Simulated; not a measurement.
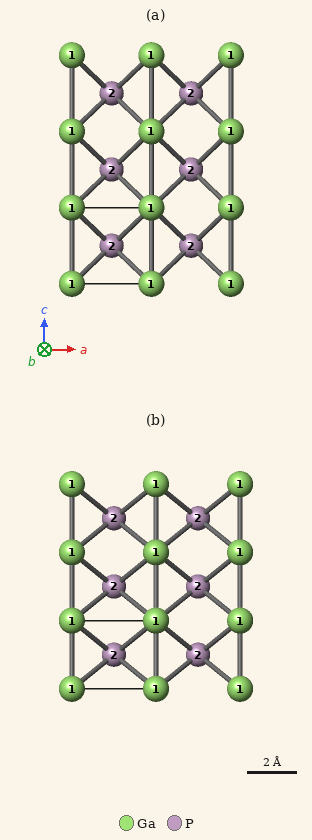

The structure of solid GaP (a generated structure, set up in P4/mmm) before (top) and after (bottom) a relaxation, at one scale.

Style: ball-and-stick. Shown: the cell of the calculation, repeated 2 × 1 × 3 with one cell outlined, along the b axis.

Level of theory: DFT PBE, scalar-relativistic, plane waves, PAW.

The input:
```yaml
crystal:
  lattice:
    - [3.2664742689, 0.0, 0.0]
    - [0.0, 3.2664742689, 0.0]
    - [0.0, 0.0, 3.1301134059]
  atoms:
    - { symbol: Ga, position: [0.0, 0.0, 0.0] }
    - { symbol: P, position: [0.5, 0.5, 0.5] }
basis:
  ecutwfc: 420
kpoints:
  mp_grid: { grid: [18, 18, 18] }
hamiltonian:
  xc: pbe
scf:
  occupations: { method: gaussian, width: 0.1 }
output:
  forces: true
  stress: true
  eigenvalues: true
  write_density: true
  write_potential: true
  elf: true
  volumetric_format: npy
relax:
  adjacent_minimum: "off"
  f_tol: 0.01
  max_steps: 80
  cell: { stress_tol: 0.05 }
```

Run as
```bash
dft run input.yaml --threads 1 --pin off --max-ram 2048MiB --backend cpu --events-out ev --progress --plain --runs-dir out
```

Q: Summarise the run.

A: The atoms keep their places relative to the cell (all moves are under 0.005 Å). The volume changes by +0.3 %, with a = b 3.266 → 3.457 Å (+5.8 %), c 3.130 → 2.803 Å (−10.5 %). Among the contacts that change: P2–P2 3.130 → 2.803 Å, Ga1–Ga1 3.130 → 2.803 Å, Ga1–P2 2.790 → 2.817 Å. The space group stays P4/mmm (No. 123). After 8 accepted moves (10 points after the start) the energy has fallen by 21.7 meV per atom. All forces vanish by symmetry, so only the cell relaxes. The pressure goes from −0.24 to 0.00 GPa. At 2 points the geometry stayed and the basis and grid were re-selected for the new cell (energy shift of 0.3 meV per atom at most each time). The run took 3.9 min on 1 thread of Arm Neoverse V1 (shared host), peak memory 0.57 GiB.
